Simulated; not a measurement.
The input:

```
crystal:
  lattice:
    - [3.1391216596, -1.8119615361, 0.0405130508]
    - [3.1391216596, 1.8119615361, 0.0405130508]
    - [-2.1711547613, 0.0, 5.8377375056]
  atoms:
    - { symbol: Mg, position: [0.0, 0.0, 0.0] }
    - { symbol: Cl, position: [0.2550533855, 0.2550533855, 0.7654626792] }
    - { symbol: Cl, position: [0.7449466145, 0.7449466145, 0.2345373208] }
basis:
  ecutwfc: 420
kpoints:
  mp_grid: { grid: [8, 8, 4] }
  band_path:
    path:
      - [[0.0, 0.0, 0.0], [-0.34391344, 0.34391344, 0.0]]
      - [[-0.65608656, -0.34391344, 0.0], [-0.5, -0.5, 0.0], [0.0, 0.0, 0.0], [-0.5, -0.5, 0.5], [-0.68794057, -0.31205943, 0.5]]
      - [[-0.31205943, 0.31205943, 0.5], [0.0, 0.0, 0.5], [0.0, 0.0, 0.0]]
      - [[-0.5, 0.0, 0.5], [0.0, 0.0, 0.0], [-0.5, 0.0, 0.0]]
    npoints: 14
hamiltonian:
  xc: pbe
  dispersion: d3bj
scf:
  occupations: { method: gaussian, width: 0.02 }
  n_extra_bands: 7
output:
  forces: true
  stress: true
  eigenvalues: true
  populations: true
  dos: { projected: true, de: 0.02, nscf_kmesh: { grid: [12, 12, 6] } }
  bader: true
  write_density: true
  write_potential: true
  elf: true
  volumetric_format: npy
```

Launched with:
```bash
dft run input.yaml --threads 1 --pin off --max-ram 2560MiB --backend cpu --events-out ev --progress --plain --runs-dir out
```

What does the calculation give for the electronic structure? The path is Γ–C|C2–Y2–Γ–M2–D|D2–A–Γ|L2–Γ–V2.

An insulator. The gap along this path is 5.56 eV and direct: both edges lie at Γ. The top valence level at Γ is a single band, not degenerate (spin aside). The top valence band spans 0.9 eV and the lowest conduction band 2.2 eV. The direct gaps are 5.56 eV at Γ, 7.73 eV at M2 and 6.99 eV at A.

The structure is an invented one, so it need not be a known or stable phase.

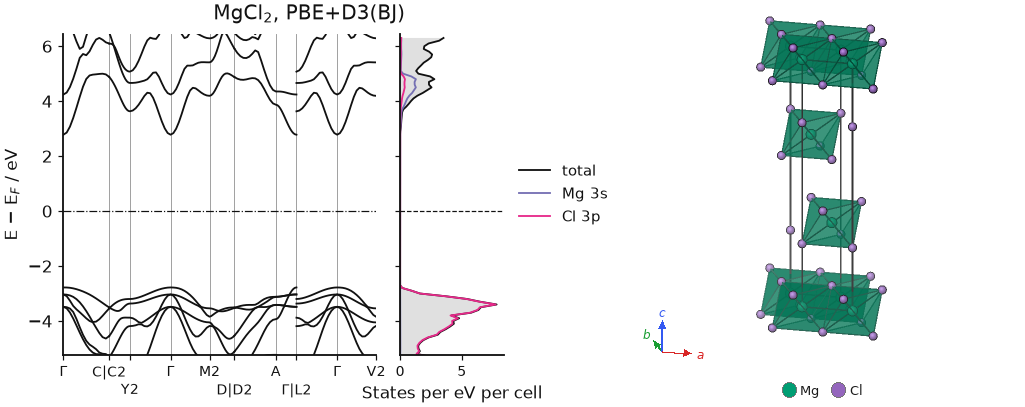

Band structure and density of states, beside the structure. Energies are counted from the Fermi level. The partial curves are projected on Löwdin-orthogonalised atomic shells; they sum to less than the total at higher energies, where shells without a projector contribute.

The PBE+D3(BJ) single point behind this (3 atoms in its input) took 50 s of wall time on one thread of Arm Neoverse N1, with a peak memory of 0.41 GiB. The host was shared, and the program was a development build.
